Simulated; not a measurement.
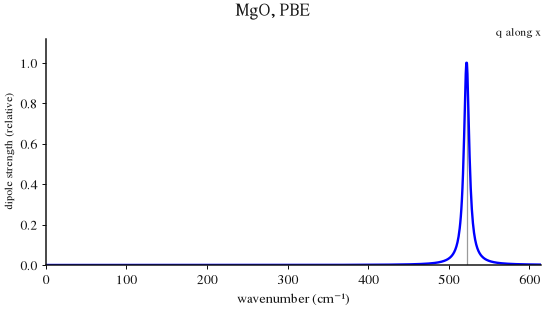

The plot gives the computed polar optical modes, transverse and longitudinal, approaching the zone centre along x for MgO, space group Pm-3m (No. 221) (cell built by us, not taken from a database). Lines are broadened by Lorentzians of 8 cm⁻¹ full width; the spectrum is scaled to its strongest line. Modes with imaginary frequency are left out of the spectrum.

Structure:
```yaml
crystal:
  lattice:
    - [2.73290, 0.00000, 0.00000]
    - [0.00000, 2.73290, 0.00000]
    - [0.00000, 0.00000, 2.73290]
  atoms:
    - { symbol: Mg, position: [0.00000, 0.00000, 0.00000] }
    - { symbol: O, position: [0.50000, 0.50000, 0.50000] }
```

How it was computed, with an electronic-structure code: optical phonons of an insulator on the approach to the zone centre along x, y and z with the field of polar modes, imaginary frequencies are negative; plane waves with PAW datasets. Level: PBE, no spin polarisation.

| setting | value |
| --- | --- |
| wave cutoff | 420 eV |
| k mesh | 10×10×10 |
| occupations | fixed |
| pressure | −9.5 GPa |

Note: response not fully shown to be converged on the k mesh.

Run time: the PBE phonon run behind this needed 2.2 min of wall time on one thread of AMD EPYC 7R43 (Zen 3), with a peak memory of 0.62 GiB. Command: `dft run input.yaml --threads 1 --pin off --max-ram 2560MiB --backend cpu --events-out ev --progress --plain --runs-dir out`. The host was shared, so the time is rough. The program was a development build.
